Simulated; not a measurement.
```cif
data_structure
_symmetry_space_group_name_H-M 'P 1'
_symmetry_Int_Tables_number 1
_cell_length_a 4.2936
_cell_length_b 4.2936
_cell_length_c 4.2936
_cell_angle_alpha 90.000
_cell_angle_beta 90.000
_cell_angle_gamma 90.000
_cell_volume 79.15
loop_
_atom_site_label
_atom_site_type_symbol
_atom_site_fract_x
_atom_site_fract_y
_atom_site_fract_z
_atom_site_occupancy
Ba1 Ba 0.00000 0.00000 0.00000 1
Te1 Te 0.50000 0.50000 0.50000 1
```

Space group Pm-3m; started from the CsCl prototype, which need not be the ambient phase; changed on purpose from its base cell (hydrostatic strain +1.1%).

All numbers below come from DFT, PBE, plane waves, PAW.

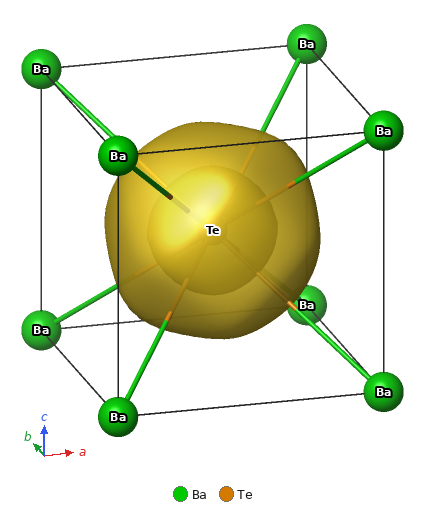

BaTe. Isosurface of the ELF at 0.55 (yellow), seen at an oblique angle. Only the valence region is drawn (cores and ρ < 0.01 e/Å³ removed). Sticks mark near contacts.

Core electrons are frozen (PAW), and the valence fields are smoothed inside the atomic spheres.

Describe the localisation domains.

The ELF exceeds this value in one region wrapped around Te (its valence shell), counted in one cell of 2 atoms. Regions shared between cells count once. Along the contacts the grid gives the following. Ba–Te (3.72 Å): the ELF peaks at about 0.75 in the valence shell of Te, 1.4 Å from its nucleus, and drops to about 0.10 between the two atoms (no shared electron pair shows on this line).

Does the calculation make it a metal, or give it a gap?

It is gapped, with a Kohn–Sham gap of 0.93 eV on the k-point mesh (the band edges may lie off the mesh, which would make the gap smaller).

Time and hardware: the PBE single point behind this (2 atoms in its input) took 1.7 s of wall time on 4 threads of Arm Neoverse N1, with a peak memory of 0.42 GiB. Launch command: `dft run input.yaml --threads 4 --pin off --max-ram 3686MiB --backend cpu --events-out ev --progress --plain --runs-dir out`. The host was shared, and the program was a development build.
